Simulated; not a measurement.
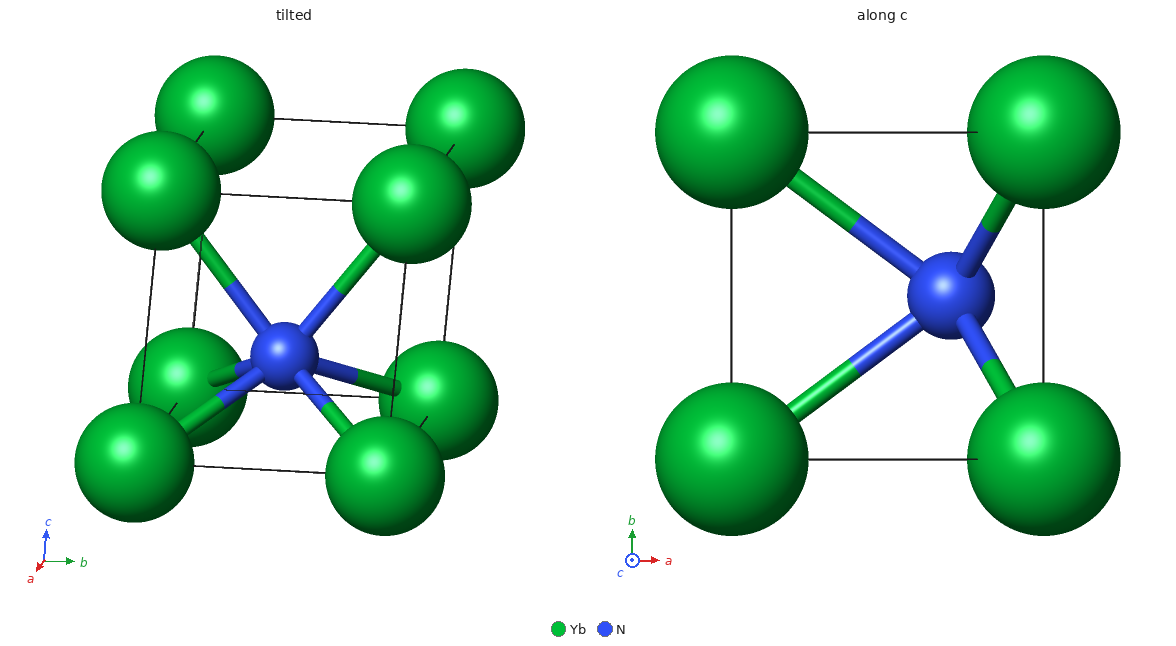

Ball-and-stick representation of a periodic structure, projected slightly off an axis and along the c axis. Thin lines show the conventional unit cell, with boundary atoms drawn in all their periodic places. Cell: a = 3.31 Å, b = 3.01 Å, c = 3.31 Å, α = 90.00°, β = 120.00°, γ = 90.00°.

The model was built from a structure type filled with these elements by a generator (whether the compound takes this form wasn't checked). The cell was then strained or its atoms displaced on purpose. It was run through an electronic-structure code as a DFT input.

**Write a short crystallographic description.**

The structure is one of YbN. The lattice is primitive monoclinic and the space group Pm (No. 6). Cell content 1 Yb, 1 N; Z = 1. Around each Yb lie six N in a distorted trigonal prismatic arrangement at about 2.4 to 2.5 Å. Each N atom is coordinated by six Yb in a distorted trigonal prismatic arrangement at about 2.4 to 2.5 Å. The bonds build a three-dimensional framework.

The calculation used DFT PBE, scalar-relativistic, plane waves, PAW, with E_cut = 420 eV, k-points about 0.18 Å⁻¹ apart, Gaussian smearing of 0.05 eV, collinear spins.

**Which atoms carry magnetic moments in this run, and how do they order?**

The state reached is ferromagnetic. Sizes: Yb 0.6 μB and N 0.3 μB; net moment 0.8 μB in the run's cell of 2 atoms.

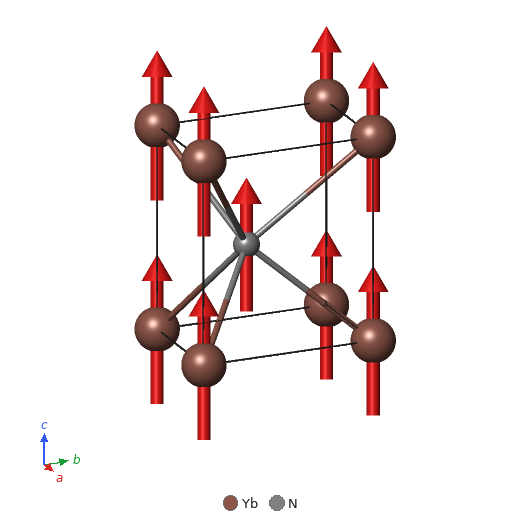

Site moments above 0.25 μB as arrows, small induced ones on non-metal atoms left out (red along the largest or up, blue against, purple across). The run's cell of 2 atoms is drawn, so axes and origin can differ from the first picture.

**What is the band gap, if any?**

No gap: in this calculation bands cross the Fermi level.

**Is the structure in equilibrium?**

No. The largest force is 0.34 eV/Å. The pressure is 0.6 GPa, so the cell would expand.

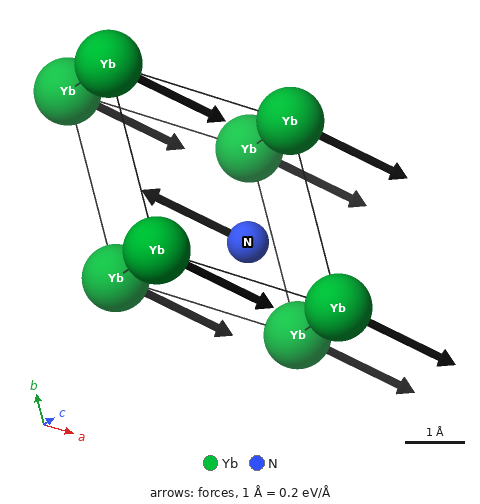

The forces as arrows. The run's cell of 2 atoms is drawn, so axes and origin can differ from the first picture.

The PBE single point behind this (2 atoms in its input) took 40 s on 2 threads of Arm Neoverse V2, with a peak memory of 0.77 GiB. Launch command: `dft run input.yaml --threads 2 --pin off --max-ram 2662MiB --backend cpu --events-out ev --progress --plain --runs-dir out`. The host was shared, so the time is rough. The program was a development build.
